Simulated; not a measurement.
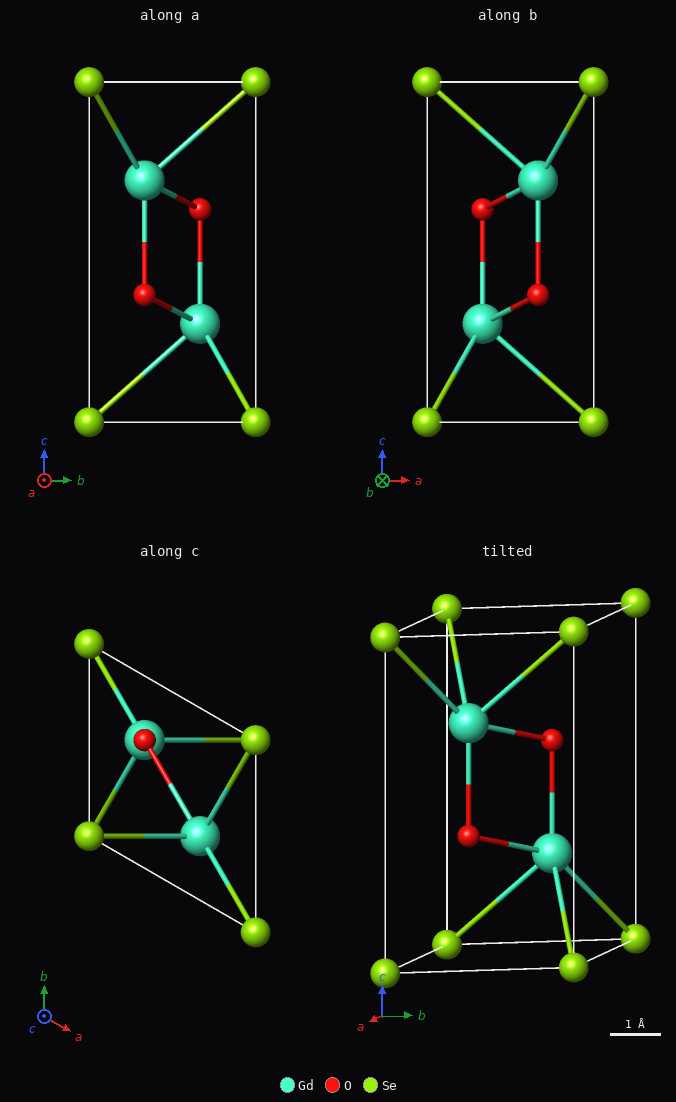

This ball-and-stick model is shown along the a axis, along the b axis, along the c axis and slightly off an axis. One conventional unit cell is framed, with atoms on its boundary repeated.

Lattice parameters: a = 3.8516 Å, b = 3.8516 Å, c = 6.8140 Å, α = 90.000°, β = 90.000°, γ = 120.000°.

### Transcribe the picture into a CIF with its space group and independent sites, with free fractional coordinates to two decimals.

```cif
data_structure
_symmetry_space_group_name_H-M 'P -3 m 1'
_symmetry_Int_Tables_number 164
_cell_length_a 3.8516
_cell_length_b 3.8516
_cell_length_c 6.8140
_cell_angle_alpha 90.000
_cell_angle_beta 90.000
_cell_angle_gamma 120.000
_cell_volume 87.54
loop_
_atom_site_label
_atom_site_type_symbol
_atom_site_symmetry_multiplicity
_atom_site_Wyckoff_symbol
_atom_site_fract_x
_atom_site_fract_y
_atom_site_fract_z
_atom_site_occupancy
Gd1 Gd 2 d 0.3333 0.6667 0.29 1
O1 O 2 d 0.3333 0.6667 0.63 1
Se1 Se 1 a 0.00 0.00 0.00 1
```

Its origin is a structure type known for this compound. The atoms were relaxed in a fixed cell with DFT PBEsol, scalar-relativistic, plane waves, PAW.

The PBEsol relaxation behind this (5 atoms in its input) took 6.7 s on 4 threads of Arm Neoverse V2, with a peak memory of 0.56 GiB. Command: `dft run input.yaml --threads 4 --pin off --max-ram 8192MiB --backend cpu --events-out ev --progress --plain --runs-dir out`. The host was shared, so the time is rough. The program was a development build.
